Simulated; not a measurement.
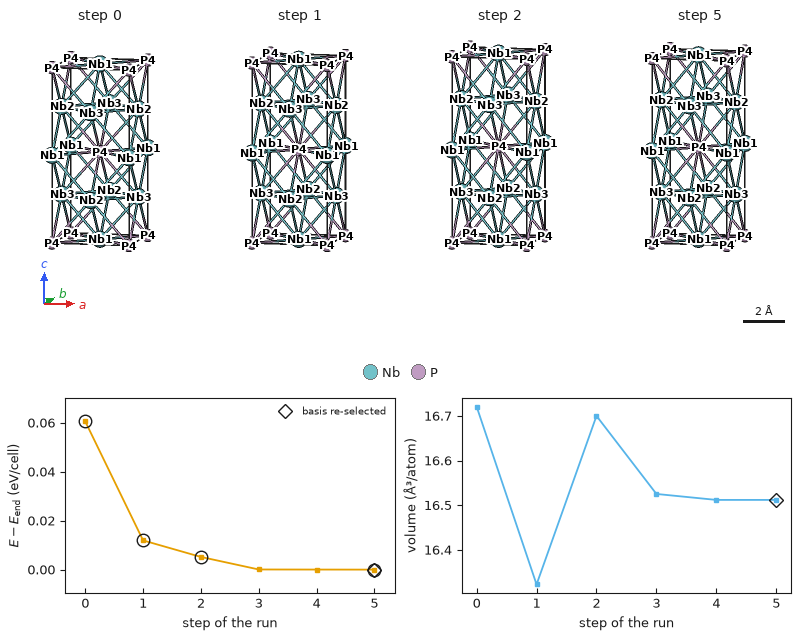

Frames of a relaxation of a crystal of Nb3P (built on the TiAl3 (D0_22)_139 type), marked on the history of the run. Style: ball-and-stick. Shown: the conventional cell (2 times the calculation's cell), slightly off an axis. Lengths and directions refer to the drawn axes.

Case: TiAl3 (D0_22) type (I4/mmm, No. 139).

These are results of an electronic-structure code, DFT PBE, scalar-relativistic, plane waves, PAW, not measurements. (plane-wave cutoff 420 eV; k-point mesh 16 × 16 × 16; occupations gaussian; smearing width 0.1 eV; no spin polarisation; cell and atoms relaxed; force threshold 0.01 eV/Å; at most 80 steps)

> Describe the path.

No atom moves by more than 0.005 Å relative to the cell. Cell: a = b 3.912 → 3.790 Å (−3.1 %), c 8.739 → 9.195 Å (+5.2 %). Volume −1.2 %. Among the contacts that change: Nb1–P4 2.766 → 2.680 Å, Nb2–Nb3 2.766 → 2.680 Å, Nb2–P4 2.933 → 2.979 Å, Nb1–Nb2 2.933 → 2.979 Å. The space group stays I4/mmm (No. 139). The energy falls by 60.5 meV per cell of the calculation in 4 accepted moves (5 points after the start). All forces vanish by symmetry, so only the cell relaxes. The pressure goes from −1.92 to 0.00 GPa. The SCF was repeated once at an unchanged geometry on a basis and grid sized afresh for the cell, which shifted the energy by less than 0.05 meV per cell of the calculation at most. Cost: 4.7 min on 1 thread of Intel(R) Xeon(R) Platinum 8259CL CPU @ 2.50GHz (Skylake/Cascade Lake) (shared host), peak memory 0.8 GiB. From step 0 to 1: volume −2.4 %, energy −48.6 meV per cell of the calculation. From step 1 to 2: volume +2.3 %, energy −6.8 meV per cell of the calculation. From step 2 to 5: volume −1.1 %, energy −5.2 meV per cell of the calculation.

```csv
step,"E − E(0), meV/atom","pressure, GPa","volume, Å³/atom",note
0,0.00,-1.92,16.721,
1,-12.15,2.16,16.323,
2,-13.84,-1.94,16.700,
3,-15.12,-0.14,16.525,
4,-15.13,0.00,16.512,
5,-15.14,0.00,16.512,"same geometry, new basis"
```
